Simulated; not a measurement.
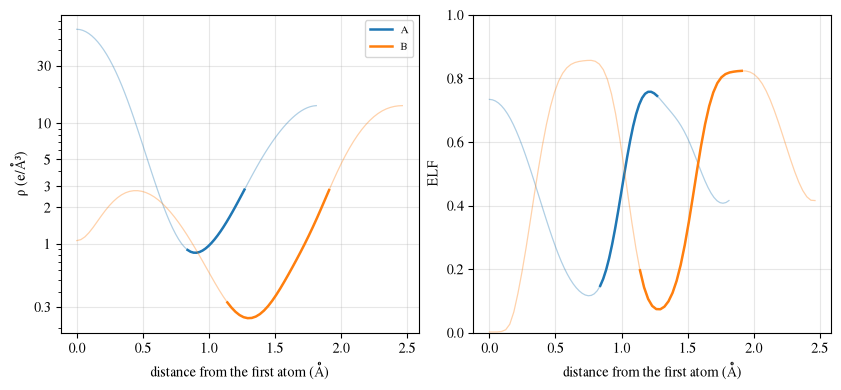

SrNiF6. Valence charge density (pseudo) and ELF along straight lines between neighbouring atoms. Thin, pale parts lie inside the atomic spheres.

Space group P-3m1; a generated structure, not necessarily the stable one; computed without spin polarisation.

Level of theory: DFT PBE, scalar-relativistic, plane waves, PAW.

In a PAW calculation such maps are meaningful between the atoms, not at the nuclei.

```yaml
crystal:
  lattice:
    - [7.58858, 0.00000, 0.00000]
    - [-3.79429, 6.57190, 0.00000]
    - [0.00000, 0.00000, 6.17423]
  atoms:
    - { symbol: Sr, position: [0.00000, 0.00000, 0.50000] }
    - { symbol: Ni, position: [0.00000, 0.00000, 0.00000] }
    - { symbol: F, position: [0.11004, 0.88996, 0.17696] }
    - { symbol: F, position: [0.11004, 0.22009, 0.17696] }
    - { symbol: F, position: [0.77991, 0.88996, 0.17696] }
    - { symbol: F, position: [0.88996, 0.11004, 0.82304] }
    - { symbol: F, position: [0.22009, 0.11004, 0.82304] }
    - { symbol: F, position: [0.88996, 0.77991, 0.82304] }
```

Which curve belongs to which contact (Ni–F and Sr–F)? The first atom named is at distance zero.

Curve A: Ni–F (1.81 Å): ρ at the midpoint is about 0.84 e/Å³; the ELF peaks at about 0.75 in the valence shell of F, 0.6 Å from its nucleus, and is about 0.25 at the midpoint; no localised pair shows between them. Curve B: Sr–F (2.46 Å): ρ is about 0.26 e/Å³ halfway; the ELF is about 0.10 at the midpoint; a largely ionic contact.

Cost: the PBE cell relaxation behind this (8 atoms in its input) took 17 min on one thread of Intel Xeon at 2.7 GHz, with a peak memory of 0.75 GiB. Launch command: `dft run input.yaml --threads 1 --pin off --max-ram 2560MiB --backend cpu --events-out ev --progress --plain --runs-dir out`. The host was shared with other jobs. The program was a development build.
